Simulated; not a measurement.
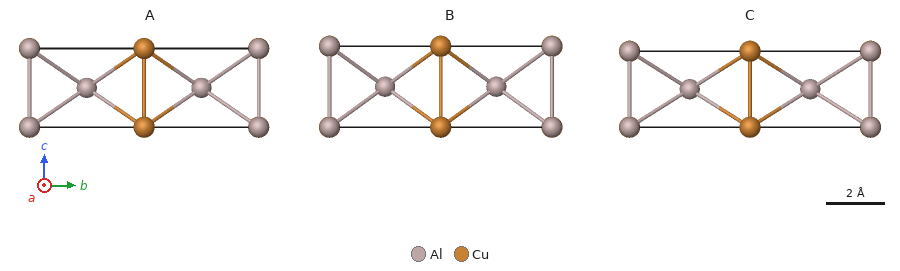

3 geometries from one relaxation of a crystal of Al3Cu (a generated structure, set up in Cmmm), in shuffled order. A ball-and-stick model of the conventional cell (2 times the calculation's cell), seen along the a axis. Lengths and directions refer to the drawn axes.

All numbers below come from an electronic-structure code, DFT PBE, scalar-relativistic, plane waves, PAW. (plane-wave cutoff 420 eV; k-point mesh 10 × 10 × 18; occupations gaussian; smearing width 0.1 eV; no spin polarisation; cell and atoms relaxed; force threshold 0.01 eV/Å; at most 80 steps)

Order the frames from highest to lowest energy.

C, A, B. They are steps 0, 1, 8, at +63.5 meV per atom, +11.0 meV per atom relative to the last. The energy falls by 63.5 meV per atom in 6 accepted moves (8 points after the start). All forces vanish by symmetry, so only the cell relaxes. The pressure goes from 2.69 to 0.00 GPa. At 2 points the geometry stayed and the basis and grid were re-selected for the new cell (energy shift of 0.5 meV per atom at most each time). No atom moves by more than 0.005 Å relative to the cell. Cell: a 5.316 → 5.480 Å (+3.1 %), b 8.440 → 7.790 Å (−7.7 %), c 2.658 → 2.834 Å (+6.6 %). Volume +1.4 %. Among the contacts that change: Cu–Cu 2.658 → 2.834 Å, Al–Al 2.658 → 2.834 Å, Al–Al 2.658 → 2.740 Å, Al–Cu 2.658 → 2.740 Å. The space group stays Cmmm (No. 65).

The PBE cell relaxation behind this (4 atoms in its input) took 8.3 min of wall time on one thread of Intel Xeon at 2.5 GHz (Skylake/Cascade Lake), with a peak memory of 0.59 GiB. Command: `dft run input.yaml --threads 1 --pin off --max-ram 2560MiB --backend cpu --events-out ev --progress --plain --runs-dir out`. The host was shared with other jobs. The program was a development build.
